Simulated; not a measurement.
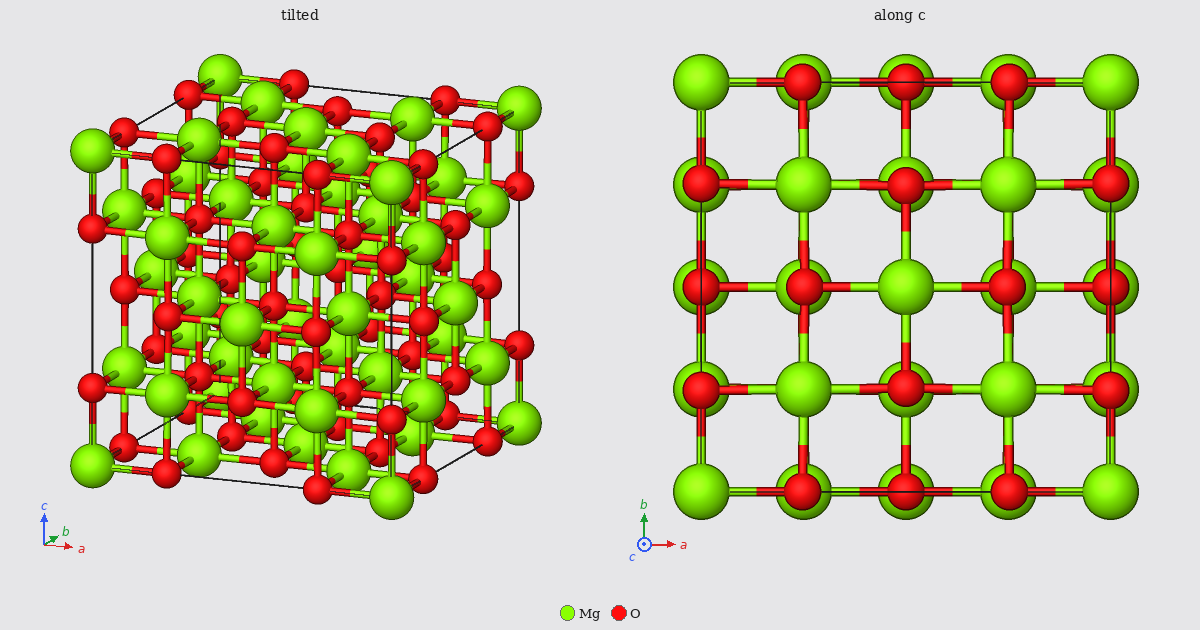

The image is a ball-and-stick drawing of a crystal, viewed slightly off an axis and along the c axis. Lines trace the edges of the conventional unit cell. Cell: a = 8.46 Å, b = 8.46 Å, c = 8.46 Å, α = 90.00°, β = 90.00°, γ = 90.00°.

The geometry is that of a known structure type with a point defect put in, without relaxation. The program was used for an electronic-structure calculation on it.

What can be read from this drawing?

Answer. Its composition is Mg7O8. The symmetry is that of Fm-3m (No. 225), on a face-centred cubic lattice. Content of the cell: 28 Mg, 32 O (Z = 4). Around each Mg lie six O in an octahedral arrangement at about 2.1 Å. O takes two kinds of site: 8c with six Mg in an octahedral arrangement at about 2.1 Å; 24e with five Mg in a square pyramidal arrangement at about 2.1 Å. The bonds build a three-dimensional framework.

Electronic-structure method: DFT, PAW plane waves, PBE. Parameters: a cutoff energy of 420 eV, k-points about 0.26 Å⁻¹ apart, Gaussian smearing of 0.035 eV, collinear spins.

Which atoms carry magnetic moments in this run, and how do they order?

Answer. The state reached is ferromagnetic. Sizes: O 0.3 μB; net moment 2.0 μB in the run's cell of 15 atoms.

What is the electronic character?

Answer. No gap: in this calculation bands cross the Fermi level.

What are the atomic charges by Bader's partition?

Answer. Mg +1.72 e; O -1.68 to -1.44 e.

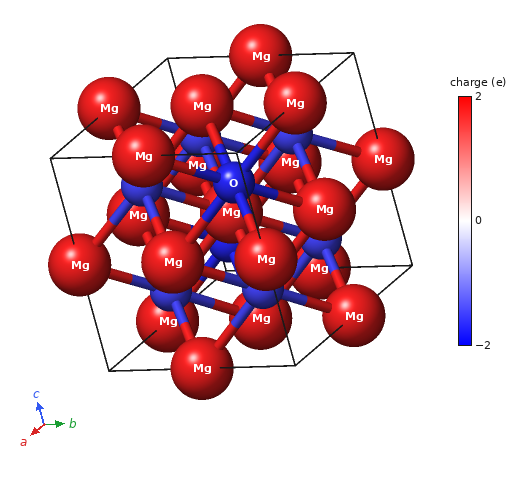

The atoms coloured by those charges. The run's cell of 15 atoms is drawn, so axes and origin can differ from the first picture.

Has the structure come to rest?

Answer. No. The largest force is 0.72 eV/Å, on O. The pressure is 1.2 GPa, so the cell would expand.

Cost: the run behind this (15 atoms in its input) took 60 s of wall time on 2 threads of AMD EPYC 7R43 (Zen 3), with a peak memory of 0.65 GiB. The command was `dft run input.yaml --threads 2 --pin off --max-ram 5120MiB --backend cpu --events-out ev --progress --plain --runs-dir out`. The host was shared, and the program was a development build.
